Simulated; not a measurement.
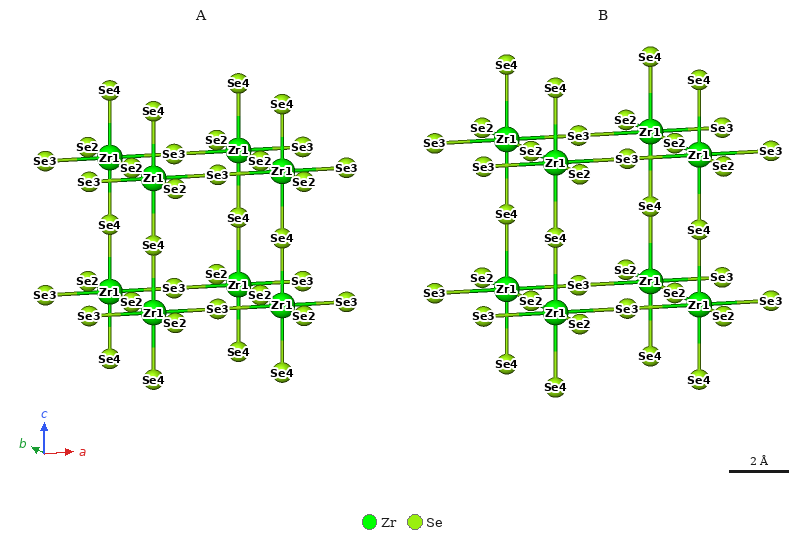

Two geometries of a crystal of ZrSe₃ (built on the ReO3-221 type type), drawn at one scale. One is the start of a relaxation, the other its converged end. Style: ball-and-stick. Shown: the cell of the calculation, slightly off an axis.

Method: DFT, PBEsol, plane waves, PAW. Settings: plane-wave cutoff 420 eV; k-point mesh 4 × 4 × 4; occupations fermi dirac; smearing width 0.03 eV; no spin polarisation; cell and atoms relaxed; force threshold 0.01 eV/Å; at most 120 steps.

Q: Which geometry has the lower energy?

A: Structure B is the relaxed one. The energy falls by 788 meV per atom in 5 accepted moves (7 points after the start). All forces vanish by symmetry, so only the cell relaxes. Pressure: 34.26 GPa at the start and 0.01 GPa at the end. At 2 points the geometry stayed and the basis and grid were re-selected for the new cell (energy shift of 3.3 meV per atom at most each time). No atom moves by more than 0.005 Å relative to the cell. Cell: a = b = c 4.637 → 5.178 Å (+11.7 %). Volume +39.3 %. Near-neighbour distances that change, for instance: Se2–Se3 3.279 → 3.662 Å, Zr1–Se2 2.319 → 2.589 Å. The space group stays Pm-3m (No. 221). Cost: 7.2 s on 2 threads of AMD EPYC 7R13 Processor (Zen 3) (shared host), peak memory 0.65 GiB.
